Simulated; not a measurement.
Single-point calculation of YbCuAs2 (part 1 of 2)

YbCuAs2 (P4/nmm, 8 atoms in the cell), computed with DFT PBEsol, scalar-relativistic, plane waves, PAW, spin-polarised.

The structure was built on a prototype by a generator; it need not be a known phase. It belongs to a series of runs on one base structure; here: started with a moment on Ce or Yb. Figures and captions count atoms from 1; the log counts them from 0 in places.

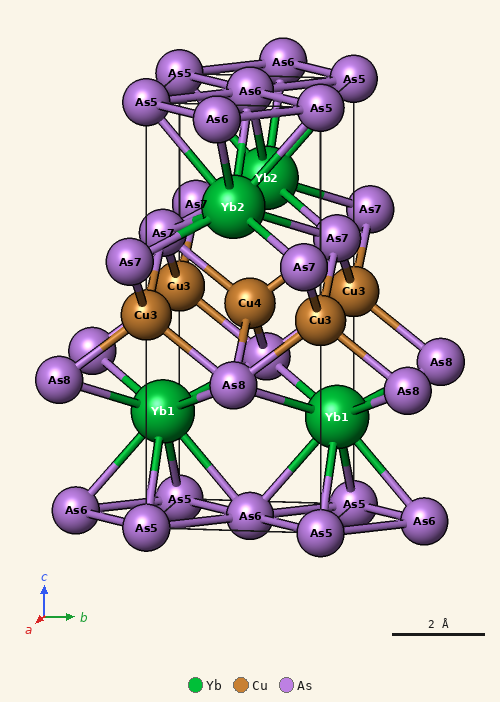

*The structure (ball-and-stick view of the cell of the calculation, seen slightly off an axis; bonded neighbours outside the cell are drawn too; atoms are numbered from 1 in the order of the input). An atom can appear more than once, as a periodic image.*

## Input file
```yaml
crystal:
  lattice:
    - [3.8778579813, 0.0, 0.0]
    - [0.0, 3.8778579813, 0.0]
    - [0.0, 0.0, 9.4331233013]
  atoms:
    - { symbol: Yb, position: [0.5, 0.0, 0.2391270338], spin: 1.0 }
    - { symbol: Yb, position: [0.0, 0.5, 0.7608729662], spin: 1.0 }
    - { symbol: Cu, position: [0.0, 0.0, 0.5] }
    - { symbol: Cu, position: [0.5, 0.5, 0.5] }
    - { symbol: As, position: [0.0, 0.0, 0.0] }
    - { symbol: As, position: [0.5, 0.5, 0.0] }
    - { symbol: As, position: [0.5, 0.0, 0.6590316092] }
    - { symbol: As, position: [0.0, 0.5, 0.3409683908] }
basis:
  ecutwfc: 420
kpoints:
  mp_grid: { grid: [6, 6, 2] }
hamiltonian:
  xc: pbesol
scf:
  occupations: { method: gaussian, width: 0.1 }
  lower_state_search: "off"
output:
  forces: true
  stress: true
  eigenvalues: true
  populations: true
  hubbard: { sites: [{ species: Yb, l: f }] }
magnetization:
  spin_polarized: true
```

Run on 8 threads of Arm Neoverse V2, 24 GiB of memory available, shared host.

Launch command:
```bash
dft run input.yaml --threads 8 --pin off --max-ram 14336MiB --backend cpu --events-out ev --progress --plain --runs-dir out
```

## The program's output
```
Yb: projections on atomic orbitals take those of the free atom [Kr 4d10] 4f14 5s2 5p6 5d0 6s2, of charge +0.00 (hamiltonian.pseudopotentials.projection_atoms); the dataset's partial waves leave at most 1.5e-4 of an orbital's norm unspanned inside its sphere
Engine: dft, aarch64-unknown-linux-gnu
Pseudopotentials: kind: paw
Pseudopotential: Yb, paw, valence charge 24, recommended cutoff 420 eV (normal), Yb.paw
Pseudopotential: Cu, paw, valence charge 19, recommended cutoff 420 eV (normal), Cu.paw
Pseudopotential: As, paw, valence charge 15, recommended cutoff 420 eV (normal), As.paw
Functional definition: PBEsol
  exchange = pbesol_x
  correlation = pbesol_c
Crystal: 8 atoms, lattice volume = 141.853 Å³
Basis set: ecut = 420 eV, 2791 PW (Γ), exchange–correlation on 54×54×128 points (8 copies of the dense FFT grid, shifted against one another)
Bands: 89, of which v1, the nominal top of the filled ones, is band 73 counted from 1 (72 counted from 0)
Symmetry: 16 space group operations
Space group: P4/nmm (ITA 129), of the structure as read, at distance tolerance 5.2e-5 Å
Magnetic group: BNS 129.411 (UNI 1071), of the structure as read, at distance tolerance 5.2e-5 Å
k-points: 20 of 72
Non-local potential: Yb, projectors of the file, l = 0: 3, l = 1: 2, l = 2: 2, l = 3: 3
Non-local potential: Cu, projectors of the file, l = 0: 3, l = 1: 2, l = 2: 3, l = 3: 1
Non-local potential: As, projectors of the file, l = 0: 2, l = 1: 2, l = 2: 3, l = 3: 1
PAW form: soft (Blöchl's): semilocal exchange-correlation on the pseudo side does not see the compensation charge
PAW frozen core: Yb, regenerated for the run's functional, and the local potential with it (the file was generated under x = pbe(κ = 0.804, μ = 0.2195149727645171), c = pbe(β = 0.06672455060314922))
PAW frozen core: Cu, regenerated for the run's functional, and the local potential with it (the file was generated under x = pbe(κ = 0.804, μ = 0.2195149727645171), c = pbe(β = 0.06672455060314922))
PAW frozen core: As, regenerated for the run's functional, and the local potential with it (the file was generated under x = pbe(κ = 0.804, μ = 0.2195149727645171), c = pbe(β = 0.06672455060314922))
PAW one-centre angular grid: Yb, 590 points (default); XC on 64 Gauss nodes
PAW one-centre angular grid: Cu, 590 points (default); XC on 64 Gauss nodes
PAW one-centre angular grid: As, 590 points (default); XC on 64 Gauss nodes
Initial density: superposition of atomic densities (chi_scale 0.1, normalization cell)
Starting moments: Σ|m| = 2 μB on 2 of 8 sites
Initial wavefunctions: pseudopotential atomic-orbital guess
Functional: x = pbesol(κ = 0.804, μ = 0.12345679012345678), c = pbesol(β = 0.046)
SCF iter   1: F=—  HF=-59793.817153 eV  |F-HF|=—  |Δ(HF+E_count)|=         —  Δρ=1.39e-1 (↑1.33e-1 ↓1.39e-1)  dr2=1.00e2  dr2_m=1.52e0  M=0.406 μB ∫|m|=0.411 μB  β_m=0.30  ethr=3.10e-3  ⟨swp⟩=5.8  Hψ=14885  notcnv=0  defer=8
preconditioner: auto → Kerker (q_TF=auto, 2.741 Å⁻¹)  [metal: Δε(μ)=0.005 eV  Ē_g=9.695 eV  σ=0.100 eV  W_gap=0.03  n_scr=56 (ndim 8)  ℏωp=28.9 eV  f_vac=0.000  D(μ)=13.09/eV (n_scr^D=168)]
spin=Collinear: Kerker preconditioning applied to the charge; magnetization (m = ρ↑ − ρ↓) channel mixes plain (no charge-response kernel on spin).
SCF iter   2: F=—  HF=-59793.689463 eV  |F-HF|=—  |Δ(HF+E_count)|=   1.28e-1  Δρ=1.15e-1 (↑6.63e-2 ↓1.15e-1)  dr2=3.40e1  dr2_m=1.52e0  M=2.211 μB ∫|m|=2.317 μB  β_m=1.00  ethr=3.10e-3  ⟨swp⟩=3.9  Hψ=9620  notcnv=0  defer=321
SCF iter   3: F=—  HF=-59791.009376 eV  |F-HF|=—  |Δ(HF+E_count)|=    2.68e0  Δρ=1.01e-1 (↑2.59e-2 ↓1.01e-1)  dr2=8.41e0  dr2_m=4.91e0  M=0.109 μB ∫|m|=0.198 μB  β_m=0.30  ethr=3.10e-3  ⟨swp⟩=3.8  Hψ=9457  notcnv=0  defer=304
SCF iter   4: F=—  HF=-59788.394929 eV  |F-HF|=—  |Δ(HF+E_count)|=    2.61e0  Δρ=3.25e-2 (↑3.25e-2 ↓2.53e-2)  dr2=5.23e-1  dr2_m=9.88e-1  M=0.678 μB ∫|m|=0.692 μB  β_m=0.30  ethr=3.10e-3  ⟨swp⟩=3.6  Hψ=6759  notcnv=0  defer=367
SCF iter   5: F=—  HF=-59788.364412 eV  |F-HF|=—  |Δ(HF+E_count)|=   3.05e-2  Δρ=2.44e-2 (↑2.44e-2 ↓2.24e-2)  dr2=3.50e-1  dr2_m=6.50e-1  M=0.590 μB ∫|m|=0.605 μB  β_m=0.30  ethr=3.58e-4  ⟨swp⟩=2.4  Hψ=6976  notcnv=0  defer=347
SCF iter   6: F=—  HF=-59788.438800 eV  |F-HF|=—  |Δ(HF+E_count)|=   7.44e-2  Δρ=2.99e-2 (↑1.50e-2 ↓2.99e-2)  dr2=5.22e-1  dr2_m=5.88e-1  M=0.415 μB ∫|m|=0.427 μB  β_m=0.30  ethr=2.39e-4  ⟨swp⟩=2.0  Hψ=5558  notcnv=0  defer=347
Mixer restart at iter 6: flushing history
spin-set hold released at iteration 6 (site moments contracting): the magnetisation degrees of freedom join the quasi-Newton model from the next iteration; the mixer history was flushed
SCF iter   7: F=—  HF=-59788.534538 eV  |F-HF|=—  |Δ(HF+E_count)|=   9.57e-2  Δρ=1.86e-2 (↑1.86e-2 ↓1.21e-2)  dr2=1.36e0  dr2_m=1.65e-2  M=0.793 μB ∫|m|=0.797 μB  β_m=0.27  ethr=2.39e-4  ⟨swp⟩=2.5  Hψ=5818  notcnv=0  defer=344
SCF iter   8: F=—  HF=-59788.564220 eV  |F-HF|=—  |Δ(HF+E_count)|=   2.97e-2  Δρ=3.53e-2 (↑4.33e-3 ↓3.53e-2)  dr2=1.37e0  dr2_m=4.92e-1  M=0.241 μB ∫|m|=0.255 μB  β_m=0.08  ethr=2.39e-4  ⟨swp⟩=3.0  Hψ=6446  notcnv=0  defer=344
SCF iter   9: F=—  HF=-59788.447541 eV  |F-HF|=—  |Δ(HF+E_count)|=   1.17e-1  Δρ=1.78e-2 (↑8.50e-3 ↓1.78e-2)  dr2=1.54e-1  dr2_m=2.19e-1  M=0.372 μB ∫|m|=0.379 μB  β_m=0.06  ethr=2.39e-4  ⟨swp⟩=2.0  Hψ=5700  notcnv=0  defer=340
SCF iter  10: F=—  HF=-59788.450004 eV  |F-HF|=—  |Δ(HF+E_count)|=   2.46e-3  Δρ=9.26e-3 (↑6.15e-3 ↓9.26e-3)  dr2=2.91e-2  dr2_m=7.29e-2  M=0.334 μB ∫|m|=0.338 μB  β_m=0.62  ethr=1.06e-4  ⟨swp⟩=2.1  Hψ=5266  notcnv=0  defer=340
SCF iter  11: F=—  HF=-59788.473702 eV  |F-HF|=—  |Δ(HF+E_count)|=   2.37e-2  Δρ=5.55e-3 (↑3.88e-3 ↓5.55e-3)  dr2=1.16e-1  dr2_m=1.06e-3  M=0.114 μB ∫|m|=0.115 μB  β_m=0.53  ethr=2.00e-5  ⟨swp⟩=3.0  Hψ=8092  notcnv=0  defer=340
SCF iter  12: F=—  HF=-59788.447936 eV  |F-HF|=—  |Δ(HF+E_count)|=   2.58e-2  Δρ=2.73e-3 (↑2.64e-3 ↓2.73e-3)  dr2=2.05e-3  dr2_m=9.02e-3  M=0.211 μB ∫|m|=0.213 μB  β_m=0.77  ethr=2.00e-5  ⟨swp⟩=2.1  Hψ=7249  notcnv=0  defer=343
SCF iter  13: F=—  HF=-59788.447400 eV  |F-HF|=—  |Δ(HF+E_count)|=   5.36e-4  Δρ=1.40e-3 (↑8.59e-4 ↓1.40e-3)  dr2=5.48e-3  dr2_m=3.83e-4  M=0.045 μB ∫|m|=0.045 μB  β_m=0.68  ethr=1.40e-6  ⟨swp⟩=2.9  Hψ=6358  notcnv=0  defer=343
SCF iter  14: F=—  HF=-59788.450454 eV  |F-HF|=—  |Δ(HF+E_count)|=   3.05e-3  Δρ=2.48e-3 (↑3.10e-4 ↓2.48e-3)  dr2=8.53e-3  dr2_m=2.09e-3  M=0.097 μB ∫|m|=0.098 μB  β_m=0.84  ethr=1.40e-6  ⟨swp⟩=2.1  Hψ=6154  notcnv=0  defer=343
SCF iter  15: F=—  HF=-59788.450346 eV  |F-HF|=—  |Δ(HF+E_count)|=   1.08e-4  Δρ=1.79e-3 (↑3.96e-4 ↓1.79e-3)  dr2=3.13e-3  dr2_m=1.50e-3  M=0.083 μB ∫|m|=0.084 μB  β_m=0.72  ethr=1.40e-6  ⟨swp⟩=1.3  Hψ=3266  notcnv=0  defer=343
SCF iter  16: F=—  HF=-59788.450453 eV  |F-HF|=—  |Δ(HF+E_count)|=   1.07e-4  Δρ=4.37e-4 (↑4.37e-4 ↓6.61e-5)  dr2=2.50e-4  dr2_m=6.81e-5  M=0.023 μB ∫|m|=0.023 μB  β_m=0.86  ethr=1.40e-6  ⟨swp⟩=2.0  Hψ=4790  notcnv=0  defer=343
SCF iter  17: F=—  HF=-59788.450544 eV  |F-HF|=—  |Δ(HF+E_count)|=   9.07e-5  Δρ=4.77e-4 (↑4.77e-4 ↓4.07e-4)  dr2=1.11e-3  dr2_m=2.00e-6  M=0.005 μB ∫|m|=0.005 μB  β_m=0.85  ethr=1.71e-7  ⟨swp⟩=2.0  Hψ=5676  notcnv=0  defer=343  recentre
SCF iter  18: F=—  HF=-59788.450495 eV  |F-HF|=—  |Δ(HF+E_count)|=   4.88e-5  Δρ=1.44e-4 (↑1.44e-4 ↓1.37e-4)  dr2=1.28e-4  dr2_m=1.54e-7  M=0.000 μB ∫|m|=0.000 μB  β_m=0.74  ethr=1.71e-7  ⟨swp⟩=2.0  Hψ=4572  notcnv=0  defer=343
SCF iter  19: F=—  HF=-59788.450465 eV  |F-HF|=—  |Δ(HF+E_count)|=   3.00e-5  Δρ=5.27e-5 (↑5.27e-5 ↓3.26e-5)  dr2=1.34e-5  dr2_m=5.42e-7  M=-0.000 μB ∫|m|=0.001 μB  β_m=0.84  ethr=8.75e-8  ⟨swp⟩=2.0  Hψ=4266  notcnv=0  defer=343
SCF iter  20: F=—  HF=-59788.450468 eV  |F-HF|=—  |Δ(HF+E_count)|=   3.36e-6  Δρ=6.38e-5 (↑6.38e-5 ↓6.20e-5)  dr2=2.39e-5  dr2_m=1.74e-8  M=0.000 μB ∫|m|=0.000 μB  β_m=0.84  ethr=9.18e-9  ⟨swp⟩=2.1  Hψ=5405  notcnv=0  defer=343
SCF iter  21: F=—  HF=-59788.450467 eV  |F-HF|=—  |Δ(HF+E_count)|=   7.56e-7  Δρ=4.33e-5 (↑4.33e-5 ↓3.97e-5)  dr2=1.09e-5  dr2_m=4.77e-9  M=-0.000 μB ∫|m|=0.000 μB  β_m=0.69  ethr=9.18e-9  ⟨swp⟩=2.1  Hψ=4292  notcnv=0  defer=343
SCF iter  22: F=—  HF=-59788.450466 eV  |F-HF|=—  |Δ(HF+E_count)|=   9.50e-7  Δρ=5.51e-6 (↑5.51e-6 ↓5.26e-6)  dr2=3.71e-7  dr2_m=2.51e-10  M=-0.000 μB ∫|m|=0.000 μB  β_m=0.61  ethr=7.46e-9  ⟨swp⟩=1.4  Hψ=3325  notcnv=0  defer=343
SCF iter  23: F=—  HF=-59788.450466 eV  |F-HF|=—  |Δ(HF+E_count)|=   1.95e-8  Δρ=7.66e-6 (↑6.95e-6 ↓7.66e-6)  dr2=3.19e-7  dr2_m=2.68e-10  M=-0.000 μB ∫|m|=0.000 μB  β_m=0.61  ethr=2.54e-10  ⟨swp⟩=2.0  Hψ=5961  notcnv=0  defer=343
iter 24 did not close the SCF: its close was put off for a magnetic moment that had not settled (scf_convergence_deferred on its scf_iter line)
SCF iter  24: F=-59788.450466 eV  HF=-59788.450466 eV  |F-HF|=3.90e-8  |Δ(HF+E_count)|=   2.20e-8  Δρ=2.30e-6 (↑2.30e-6 ↓1.91e-6)  dr2=3.74e-8  dr2_m=1.68e-10  M=0.000 μB ∫|m|=0.000 μB  β_m=0.55  ethr=6.85e-11  ⟨swp⟩=10.7  Hψ=20179  notcnv=0
SCF iter  25: F=-59788.450466 eV  HF=-59788.450466 eV  |F-HF|=8.86e-9  |Δ(HF+E_count)|=   3.06e-9  Δρ=9.71e-7 (↑9.71e-7 ↓7.08e-7)  dr2=1.00e-8  dr2_m=5.86e-11  M=0.000 μB ∫|m|=0.000 μB  ethr=2.56e-11  ⟨swp⟩=3.0  Hψ=11761  notcnv=0
WARN: the starting moments were not kept: the SCF closed with an absolute magnetisation of 1.1e-5 μB, where they sum to 2 μB in size (2 sites). That is at most 0.1 of that sum. Measured as dr2_m measures the in/out step, that magnetisation stands 1.6e-11 eV from none, at or under the dr2_threshold of 1.0e-7 eV: it is no larger than a step whose dr2_m would equal this threshold. The system may hold no moment; this SCF shows only that its start led to no more than that. To try another start: raise the starting moments (crystal.atoms[].spin, magnetization.per_species, magnetization.initial_magnetization, or on a non-collinear deck that types none of these the spinor_matrix: blocks that start its atoms; where the total moment is fixed, keep their sum and leave initial_magnetization as it is; typed ones take the place of any that the run laid by itself, positive ones on a crystal's lanthanoids without a Hubbard term where scf.initial_density.shell_occupations: [] is typed) or, if the notice of its spin-set hold's release reads "site moments contracting" or "site moments show no strong build", lengthen the hold (scf.mixing.spin_hold: { on: { confirm: 4 } }). Each may lead to a state that holds a moment. A second SCF, from the converged charge density, with the starting moments and any scf.initial_density.shell_occupations laid on it anew, would have followed, and was not run: the deck does not ask for one (magnetization.retry_lost_moments is false, the default). To let it run, set magnetization.retry_lost_moments: true and run the deck again, where that key's refused combinations let it; where memory then withholds it, that run's warning says so.
SCF 1 converged in 25 iterations: F = -59788.450466 eV  dr2 = 1.00e-8
  greatest PAW one-centre occupation: 1.000 electrons in one spin orbital (limit 2), on the Cu atom at site 3 (counted from 0), in its partial waves of l = 0
```

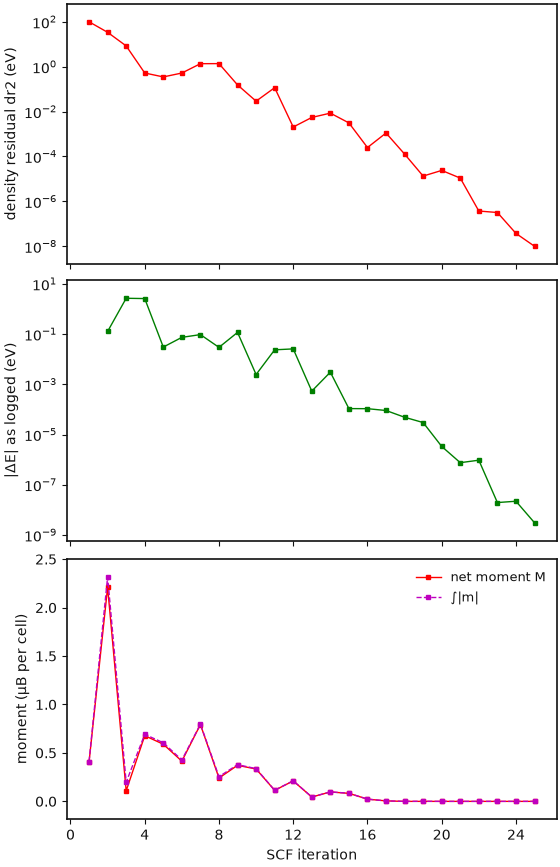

*Convergence of the self-consistent field: density residual dr2, size of the energy change and magnetic moment against the SCF iteration.*

The residual falls unevenly and jumps up by a factor of two or more 4 times on the way down. The net moment goes from 0.4 to 0.0 μB per cell, with excursions between 0.0 and 2.2 on the way, and ∫|m| falls to zero.

Run time: the PBEsol single point behind this (8 atoms in its input) needed 11 s of wall time on 8 threads of Arm Neoverse V2. The machine was shared, so the time is rough. The program was a development build.
